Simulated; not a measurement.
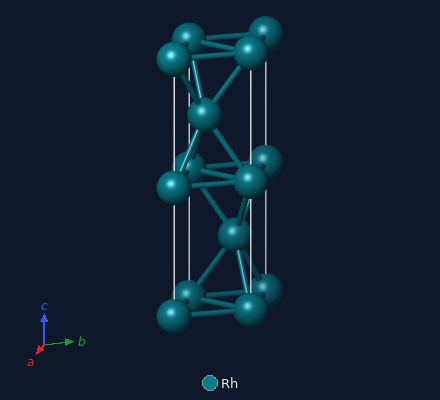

The structure; the drawing may span several cells.

Given this structure, the end point of a relaxation with DFT, revPBE, plane waves (420 eV) with PAW, scalar-relativistic; the starting structure was generated, so it need not be a known form of this composition, written in its standard cell:

```
Rh
1.0
     2.72453    0.00000    0.00000
    -1.36226    2.35951    0.00000
     0.00000    0.00000    8.88495
Rh
4
Direct
  0.00000 0.00000 0.00000
  0.00000 0.00000 0.50000
  0.33333 0.66667 0.25000
  0.66667 0.33333 0.75000
```

What does the kinematic electron diffraction pattern along [100] look like at 200 kV (B = 0.3 Å²)?

Answer. The spots form a rectangular net whose two shortest vectors correspond to d = 8.88 Å and 2.36 Å, 90.0° apart. They are 0 0 1 (itself extinct) and 0 1 0. The pattern has symmetry 2mm. A screw axis and a glide plane both extinguish reflections such as 0 0 1, 0 0 3, 0 0 5; reflections such as 0 3 5, 0 3 7 are allowed by the space group but vanish because the atoms sit on special positions; reflections such as 0 0 2, 0 0 6, 0 0 10 are allowed by the space group alone, but for these atoms absent or too weak to see.

Strongest reflections with d > 0.86 Å, one of each family (|F|² from tabulated Gaussian fits of the electron scattering factors, times a small damping for the curvature of the Ewald sphere):

| hkl | d (Å) | I (strongest = 100) |
| --- | --- | --- |
| 0 0 4 | 2.221 | 100 |
| 0 1 2 | 2.084 | 51 |
| 0 0 8 | 1.111 | 22 |
| 0 1 1 | 2.280 | 20 |
| 0 1 6 | 1.254 | 17 |
| 0 1 3 | 1.845 | 14 |

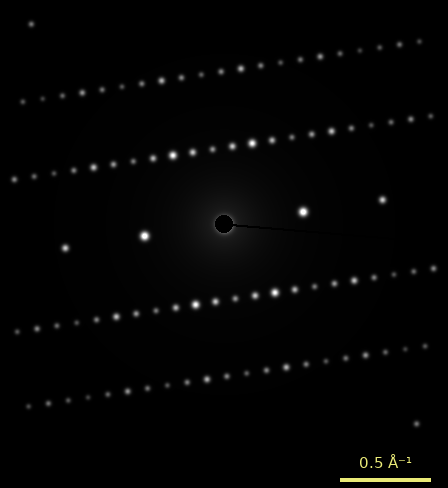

Calculated pattern, seen from the source side with [100] pointing towards the source.

Time and hardware: the revPBE relaxation behind this (4 atoms in its input) needed 16 s (wall time) on 2 threads of Arm Neoverse V1. The host was shared, and the program was a development build.
